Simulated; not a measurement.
## Run report: CdTe, band-structure calculation

The run: band-structure calculation of CdTe (F-43m, 2 atoms in the cell). Method and program: DFT, PBE, PAW with the program's default frozen-core files, scalar-relativistic, no spin polarisation.

It belongs to a series of runs on one base structure; here: volume scaled by 0.8, PAW files. Figures and captions count atoms from 1; the log counts them from 0 in places.

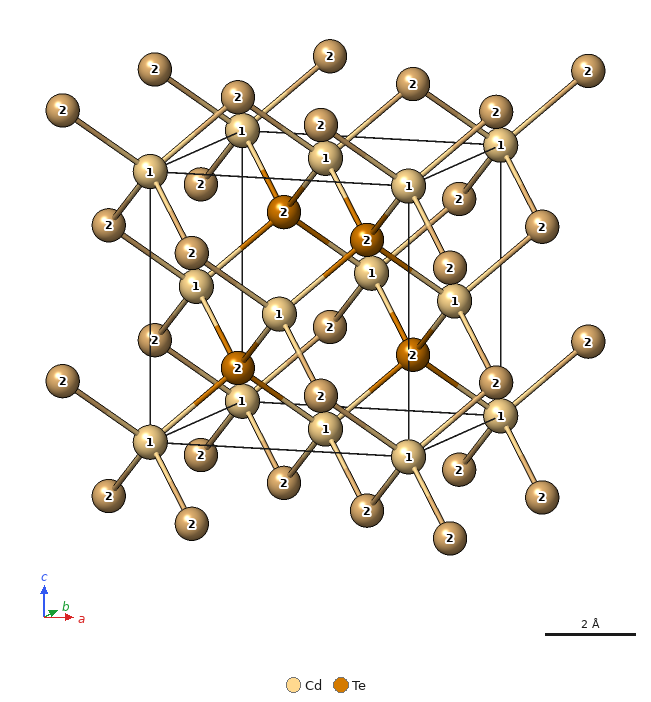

Figure 1. The structure as given in the input (ball-and-stick view of the cell 4 times as large as that of the calculation, set on its symmetry axes, seen slightly off an axis; neighbours outside the cell are drawn fainter; atoms are numbered from 1 in the order of the input). Near neighbours in the crystal (not all of them lie inside the picture): Cd has 4 Te at 2.64 Å; Te has 4 Cd at 2.64 Å.

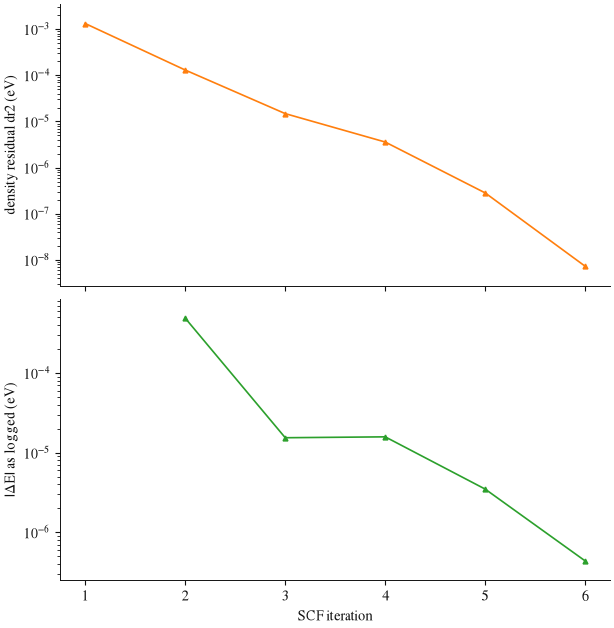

Figure 2. Convergence of the self-consistent field: density residual dr2 and size of the energy change against the SCF iteration. The residual falls at every step.

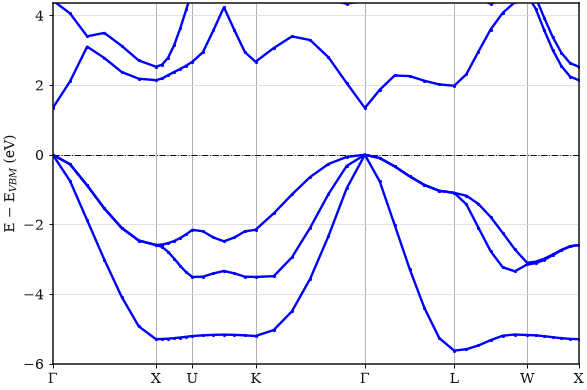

Figure 3. Band structure along Γ–X–U–K–Γ–L–W–X, with energies from the valence-band top. There is a gap of 1.34 eV on this path, direct, at Γ.

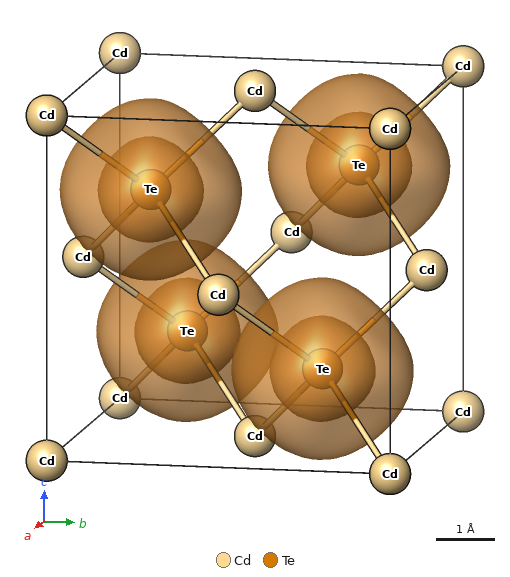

Figure 4. Isosurface of the ELF at 0.5 (orange), seen slightly off an axis. Core shells and regions of very low density are left out. Sticks mark near contacts. The outline is the cell set on symmetry axes. Values along some short contacts: Cd–Te (2.64 Å): the ELF is about 0.45 at the midpoint. The plotted fields are those of the smooth pseudo-waves, so they aren't physical inside the PAW spheres.

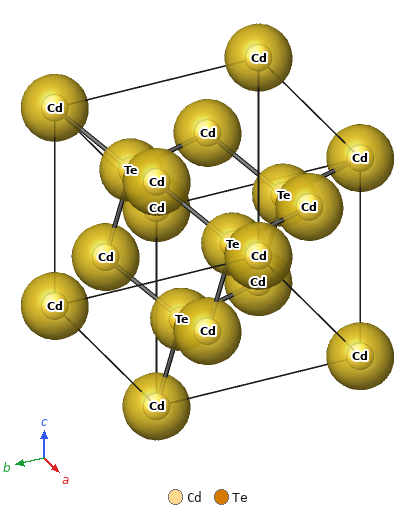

Figure 5. Isosurface of the valence pseudo-density at 1 e/Å³ (yellow), seen at an oblique angle. Sticks mark near contacts. The outline is the cell set on symmetry axes. At this value the density breaks into separate islands; it holds about 75 % of the electrons treated as valence (semicore included). It is pinched off along the Cd–Te (2.64 Å) contacts. On the grid the lowest density along these lines, outside the cores, is 0.44 e/Å³ (Cd–Te, 2.64 Å).

The input that produced these results follows, with the program's output.

### Input file
```yaml
crystal:
  lattice:
    - [0.0, 3.0468443266, 3.0468443266]
    - [3.0468443266, 0.0, 3.0468443266]
    - [3.0468443266, 3.0468443266, 0.0]
  atoms:
    - { symbol: Cd, position: [0.0, 0.0, 0.0] }
    - { symbol: Te, position: [0.75, 0.75, 0.75] }
kpoints:
  mp_grid: { grid: [8, 8, 8] }
  band_path:
    path:
      - [0.0, 0.0, 0.0]
      - [-0.5, -0.5, 0.0]
      - [-0.375, -0.375, 0.25]
      - [-0.375, 0.0, 0.375]
      - [0.0, 0.0, 0.0]
      - [0.0, 0.0, 0.5]
      - [-0.5, -0.25, 0.25]
      - [-0.5, -0.5, 0.0]
    npoints: 6
scf:
  occupations: { method: fermi_dirac, width: 0.03 }
hamiltonian:
  xc: pbe
  pseudopotentials: { kind: paw }
output:
  forces: true
  stress: true
  eigenvalues: true
  populations: true
  write_density: true
  write_potential: true
  elf: true
  volumetric_format: npy
```

Launch command:
```bash
dft run input.yaml --threads 1 --pin off --max-ram 2048MiB --backend cpu --events-out ev --progress --plain --runs-dir out
```

### The program's output
```
Engine: dft, x86_64-unknown-linux-gnu
Pseudopotentials: kind: paw
Pseudopotential: Cd, paw, valence charge 20, recommended cutoff 420 eV (normal), Cd.paw
Pseudopotential: Te, paw, valence charge 16, recommended cutoff 420 eV (normal), Te.paw
Functional definition: PBE
  parameter kappa = 0.804
  parameter beta = 0.06672455060314922
  exchange = pbe_x(kappa = kappa, mu = beta*pi^2/3)
  correlation = pbe_c(beta = beta)
Crystal: 2 atoms, lattice volume = 56.569 Å³
Basis set: ecut = 420 eV, 1067 PW (Γ), exchange–correlation on 60×60×60 points (8 copies of the dense FFT grid, shifted against one another)
Bands: 22, of which v1, the nominal top of the filled ones, is band 18 counted from 1 (17 counted from 0)
Symmetry: 24 space group operations
Space group: F-43m (ITA 216), of the structure as read, at distance tolerance 3.8e-5 Å
k-points: 29 of 512 (time reversal used)
Non-local potential: Cd, projectors of the file, l = 0: 3, l = 1: 2, l = 2: 2, l = 3: 1
Non-local potential: Te, projectors of the file, l = 0: 2, l = 1: 2, l = 2: 2, l = 3: 2
PAW form: soft (Blöchl's): semilocal exchange-correlation on the pseudo side does not see the compensation charge
PAW one-centre angular grid: Cd, 590 points (default); XC on 64 Gauss nodes
PAW one-centre angular grid: Te, 590 points (default); XC on 64 Gauss nodes
Initial density: superposition of atomic densities (neutral atoms: chi_scale 0, normalization atom), corrected by the library's trained network
Initial wavefunctions: pseudopotential atomic-orbital guess
Functional: x = pbe(κ = 0.804, μ = 0.2195149727645171), c = pbe(β = 0.06672455060314922)
SCF iter   1: F=—  HF=-15234.724014 eV  |F-HF|=—  |Δ(HF+E_count)|=         —  Δρ=1.13e-3  dr2=1.32e-3  ethr=1.77e-3  ⟨swp⟩=6.2  Hψ=3060  notcnv=0
preconditioner: auto → none  [insulator: Δε(μ)=1.335 eV  Ē_g=12.275 eV  σ=0.030 eV  W_gap=1.00  n_scr=14 (ndim 8)  ℏωp=20.9 eV  f_vac=0.137  D(μ)=0.00/eV (n_scr^D=0)  ε∞_Penn≈3.9]
SCF iter   2: F=—  HF=-15234.723527 eV  |F-HF|=—  |Δ(HF+E_count)|=   4.87e-4  Δρ=5.11e-4  dr2=1.30e-4  ethr=3.65e-6  ⟨swp⟩=3.4  Hψ=1686  notcnv=0
SCF iter   3: F=—  HF=-15234.723512 eV  |F-HF|=—  |Δ(HF+E_count)|=   1.54e-5  Δρ=1.68e-4  dr2=1.48e-5  ethr=3.62e-7  ⟨swp⟩=2.0  Hψ=1131  notcnv=0
SCF iter   4: F=—  HF=-15234.723528 eV  |F-HF|=—  |Δ(HF+E_count)|=   1.58e-5  Δρ=7.31e-5  dr2=3.59e-6  ethr=4.11e-8  ⟨swp⟩=2.8  Hψ=1026  notcnv=0
SCF iter   5: F=—  HF=-15234.723531 eV  |F-HF|=—  |Δ(HF+E_count)|=   3.49e-6  Δρ=2.35e-5  dr2=2.84e-7  ethr=9.96e-9  ⟨swp⟩=2.0  Hψ=899  notcnv=0
SCF iter   6: F=-15234.723532 eV  HF=-15234.723532 eV  |F-HF|=9.24e-9  |Δ(HF+E_count)|=   4.38e-7  Δρ=3.17e-6  dr2=7.33e-9  ethr=2.78e-10  ⟨swp⟩=10.6  Hψ=4466  notcnv=0
SCF 1 converged in 6 iterations: F = -15234.723532 eV  dr2 = 7.33e-9
  greatest PAW one-centre occupation: 1.000 electrons in one spin orbital (limit 2), on the Cd atom at site 0 (counted from 0), in its partial waves of l = 0
NSCF: frozen V_eff on 43 k-points
SCF converged after 6 iterations
Free energy (F): -15234.723532 eV
Harris-Foulkes:  -15234.723532 eV  (|F-HF|=9.24e-9)
Internal energy: -15234.723532 eV  (E = F + TS)
E sigma→0 (E₀):  -15234.723532 eV
Fermi energy:    11.080336 eV
--- Per-component energies (eV) ---
  E_band       = -707.462236
  E_kinetic    = 690.415142
  E_local      = -5006.217895  (includes V_loc(G=0)·N_el)
  E_nonlocal   = -276.889945
  E_hartree    = 2566.895606
  E_xc         = -303.695277
  E_vxc        = -329.450516  (∫ρ·V_xc dr)
  E_paw        = -8745.202647  (= ΣΔE_a)
  E_vpaw       = -919.111223  (= ΣTr[D̂ρ^β])
  E_aug_tail   = -0.000194  (compensation charges beyond the density's cutoff)
  E_ewald      = -4160.028321
  E_smearing   = -0.000000  (= −TS)
  E_closure    = 0.000000  (closes the sum)
  Σ components = -15234.723532   (vs F -15234.723532, Δ=0.00e0)
--- Forces (eV/Å), atoms counted from 1 ---
  atom   1  Cd    -0.00000000    -0.00000000     0.00000000
  atom   2  Te     0.00000000    -0.00000000     0.00000000
  max |Σ_I F_I| component: 9.71e-17 eV/Å
--- Stress (GPa, compression-positive) ---
       15.712991       0.000000       0.000000
       -0.000000      15.712991       0.000000
       -0.000000       0.000000      15.712991
  P = ⅓ Tr σ = 15.7130 GPa (157.130 kbar)
--- Band table (eV; the first three rows and the last of 29) ---
  k-point 0: bands = ["-92.3379", "-53.4046", "-53.4046", "-53.4046", "-26.1483", "-26.1483", "-26.1483", "-26.1311", "-26.1311", "-2.0357", "1.2781", "1.2781", "1.2781", "1.7030", "1.7030", "10.3923", "10.3923", "10.3923", "11.7352", "14.8233", "14.8233", "14.8233"]
  k-point 1: bands = ["-92.3379", "-53.4047", "-53.4046", "-53.4046", "-26.1484", "-26.1482", "-26.1482", "-26.1311", "-26.1311", "-1.9493", "1.2964", "1.2964", "1.3295", "1.7008", "1.7008", "9.0155", "10.1893", "10.1893", "12.5293", "14.9475", "15.0990", "15.0990"]
  k-point 2: bands = ["-92.3379", "-53.4048", "-53.4047", "-53.4047", "-26.1486", "-26.1480", "-26.1480", "-26.1309", "-26.1309", "-1.7381", "1.3368", "1.3368", "1.5251", "1.7006", "1.7006", "7.1241", "9.7754", "9.7754", "12.6507", "15.4995", "15.4995", "16.1096"]
  k-point 28: bands = ["-92.3379", "-53.4049", "-53.4048", "-53.4047", "-26.1486", "-26.1484", "-26.1470", "-26.1310", "-26.1303", "-1.2671", "1.4690", "1.4897", "1.6549", "1.6910", "2.6015", "5.2171", "7.2425", "7.2914", "14.9821", "15.2569", "16.1335", "16.5653"]
--- Löwdin populations: 2 sites ---
  site symbol       q [e]
     0     Cd     18.8011
     1     Te     16.9526
  spilling = 0.006840 (of n_electrons = 36.000000)
```

### File populations.tsv
```
# site	symbol	l	j	q
# orbitals = lowdin
# n_electrons = 36.000000
# spilling = 0.006840
0	Cd	0_4S	-	1.993451
0	Cd	0_5S	-	0.837384
0	Cd	1_4P	-	5.998879
0	Cd	2_4D	-	9.971397
1	Te	0_5S	-	1.862280
1	Te	1_5P	-	5.091564
1	Te	2_4D	-	9.998796
```

### File rho_z.tsv
```
# z_ang	rho[e/angstrom^3]
# format = dft-planar-average/11
# lattice	0.000000000	3.046844327	3.046844327
# lattice	3.046844327	0.000000000	3.046844327
# lattice	3.046844327	3.046844327	0.000000000
# sites	2
# site	48	0.000000000	0.000000000	0.000000000
# site	52	4.570266490	4.570266490	4.570266490
0.000000	1.430889e0
0.143630	1.329741e0
0.287259	1.118477e0
0.430889	8.526125e-1
0.574518	5.932837e-1
0.718148	3.842030e-1
0.861778	2.417062e-1
1.005407	1.580381e-1
1.149037	1.145270e-1
1.292667	9.405308e-2
1.436296	8.652973e-2
1.579926	8.761480e-2
1.723555	9.524693e-2
1.867185	1.088125e-1
2.010815	1.283968e-1
2.154444	1.543063e-1
2.298074	1.932166e-1
2.441704	2.626330e-1
2.585333	3.795488e-1
2.728963	5.430310e-1
2.872592	7.291722e-1
3.016222	8.994957e-1
3.159852	1.016949e0
3.303481	1.064909e0
3.447111	1.059418e0
3.590740	1.044427e0
3.734370	1.068930e0
3.878000	1.157250e0
4.021629	1.289522e0
4.165259	1.404687e0
```

### File v_z.tsv
```
# z_ang	v_es[eV]	v_tot[eV]
# format = dft-planar-average/11
# xc	pbe
# density_cutoff_ev	1680
# datasets	Cd=:simpson_from_first_knot:soft	Te=:simpson_from_first_knot:soft
# lattice	0.000000000	3.046844327	3.046844327
# lattice	3.046844327	0.000000000	3.046844327
# lattice	3.046844327	3.046844327	0.000000000
# sites	2
# site	48	0.000000000	0.000000000	0.000000000
# site	52	4.570266490	4.570266490	4.570266490
0.000000	3.891885e0	-7.846660e0
0.143630	4.958401e0	-6.349198e0
0.287259	6.045519e0	-4.699281e0
0.430889	7.025126e0	-3.057860e0
0.574518	7.971916e0	-1.388542e0
0.718148	8.932499e0	3.296097e-1
0.861778	9.914947e0	2.055878e0
1.005407	1.088816e1	3.700855e0
1.149037	1.175904e1	5.086829e0
1.292667	1.240159e1	5.989548e0
1.436296	1.275422e1	6.401110e0
1.579926	1.286105e1	6.484450e0
1.723555	1.274915e1	6.240281e0
1.867185	1.237075e1	5.591235e0
2.010815	1.163366e1	4.497203e0
2.154444	1.064227e1	3.080970e0
2.298074	9.711507e0	1.662379e0
2.441704	9.118882e0	5.275606e-1
2.585333	8.979329e0	-1.921377e-1
2.728963	9.235123e0	-4.958705e-1
2.872592	9.689478e0	-5.467887e-1
3.016222	1.001074e1	-6.818780e-1
3.159852	9.840009e0	-1.267429e0
3.303481	9.031103e0	-2.463942e0
3.447111	7.699175e0	-4.136600e0
3.590740	6.125947e0	-5.962979e0
3.734370	4.644084e0	-7.593465e0
3.878000	3.543482e0	-8.728212e0
4.021629	3.021968e0	-9.178029e0
4.165259	3.162676e0	-8.867637e0
```

### Key numbers

```json
{"quantity": "outcome", "value": "converged"}
{"quantity": "space group (tolerance 0.01 Å)", "value": "F-43m (216)"}
{"quantity": "electrons treated", "value": "36"}
{"quantity": "free energy", "value": "−15234.7235 eV"}
{"quantity": "Fermi energy", "value": "11.080 eV"}
{"quantity": "gap on the k-point mesh", "value": "1.34 eV"}
{"quantity": "pressure", "value": "15.71 GPa"}
{"quantity": "largest force (length of the vector)", "value": "under 0.001 eV/Å"}
{"quantity": "hardware", "value": "1 thread of Intel Xeon (Granite Rapids), 32 GiB of memory available, shared host"}
{"quantity": "wall time", "value": "2.6 s"}
{"quantity": "peak memory", "value": "0.41 GiB"}
```

### Notes

Spin-orbit coupling is left out, which matters for Te. The cell is under a pressure of 15.7 GPa at this level, so it is not at its volume of zero pressure.
